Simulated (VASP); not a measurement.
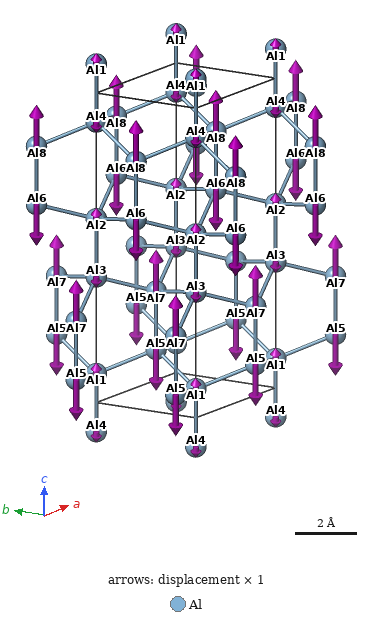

A relaxation of crystalline Al (a generated structure, set up in P6_3/mmc). The starting structure is drawn; purple arrows show the displacements (the part carried along by the change of the cell is left out), at their true length.

The picture is a ball-and-stick view of the cell of the calculation, seen from a free direction.

The run lets cell and atoms move.

Computed with Kohn-Sham DFT of a periodic cell, PBE, VASP PAW PBE potentials, recommended in VASP 6.6.1.

Input file:
```
SYSTEM = Al
PREC = Accurate
ENCUT = 600
EDIFF = 1E-6
ISMEAR = 0
SIGMA = 0.1
LREAL = .False.
LASPH = .True.
NELM = 100
ALGO = Normal
ISIF = 3
LWAVE = .False.
LCHARG = .False.
GGA = PE
IBRION = 2
NSW = 90
EDIFFG = -0.04
```

Run as
```bash
cat potpaw_PBE.64/Al/POTCAR > POTCAR
mpirun -np 1 vasp_std > vasp.out
```

Describe the change and its energy.

Answer. After 48 geometry steps the energy has fallen by 2294 meV per atom. The largest force component goes from 0.085 to 0.039 eV/Å. Pressure: 78.78 GPa at the start and −0.02 GPa at the end. The largest moves relative to the cell, 1.53 Å, are those of Al5, Al6, Al7 and Al8. Al6 goes along −c. The drawn cell changes as follows: a = b 3.467 → 4.370 Å (+26.0 %), c 11.323 → 10.935 Å (−3.4 %); the volume changes by +53.4 %. Some distances before and after: Al5–Al7 2.123 → 5.101 Å, Al5–Al8 4.065 → 2.549 Å, Al1–Al3 3.538 → 2.610 Å, Al1–Al4 2.123 → 2.858 Å. New near contacts form: Al1–Al3 (3.54 → 2.61 Å), Al2–Al4 (3.54 → 2.61 Å), Al5–Al8 (4.07 → 2.55 Å), Al6–Al7 (4.07 → 2.55 Å). Near contacts open: Al5–Al7 (2.12 → 5.10 Å), Al6–Al8 (2.12 → 5.10 Å). Bond angles that change, for instance: Al4–Al1–Al5 109.5° → 63.7°, Al5–Al1–Al5 109.5° → 101.9°. The space group stays P6_3/mmc (No. 194). The volume changes by over a tenth within one run on a fixed set of plane waves, so the end point should be relaxed again from the new cell.

Run time: the PBE cell relaxation behind this (8 atoms in its input) needed 14 min of wall time on one MPI rank of Intel Xeon Platinum 8488C (Sapphire Rapids). The host was shared with other jobs, which can slow a run.
